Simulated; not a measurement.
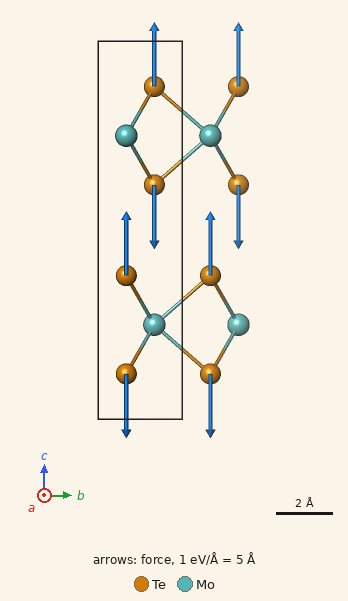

Starting geometry of a crystal of Te2Mo (a generated structure, set up in P6_3/mmc) with the computed forces as blue arrows. A ball-and-stick model of the cell of the calculation, repeated 1 × 2 × 1 with one cell outlined, seen along the a axis.

These are results of an electronic-structure code, DFT, PBE, plane-wave PAW, default files, scalar-relativistic, frozen cores, not measurements. Set-up: plane-wave cutoff 420 eV; k-point mesh 14 × 14 × 3; occupations fermi dirac; smearing width 0.02 eV; no spin polarisation; potentials kind: paw, frozen_core: stored; atoms relaxed in a fixed cell; force threshold 0.02 eV/Å; at most 60 steps.

### What follows when this structure is relaxed?

It isn't relaxed: the largest force vector, on Te atoms, is 0.47 eV/Å. The atoms end up moving mostly along the starting forces (cosine between the two patterns 1.00). The largest moves, 0.031 Å, are those of Te atoms. Mo stays in place. The cell stays as it was. Near-neighbour distances that change, for instance: Mo–Te 2.700 → 2.721 Å. The space group stays P6_3/mmc (No. 194). Over 2 accepted moves (3 points after the start) the energy falls by 4.8 meV per atom. Largest force component: 0.47 eV/Å at the start, 0.0019 eV/Å at the end. The line search rejected the trial step at point 1 of the run, counted from 0.

Timing: the run behind this (6 atoms in its input) took 2.1 min on one thread of Intel Xeon at 2.5 GHz (Skylake/Cascade Lake), with a peak memory of 0.66 GiB. Launch command: `dft run input.yaml --threads 1 --pin off --max-ram 3072MiB --backend cpu --events-out ev --progress --plain --runs-dir out`. The host was shared with other jobs. The program was a development build.
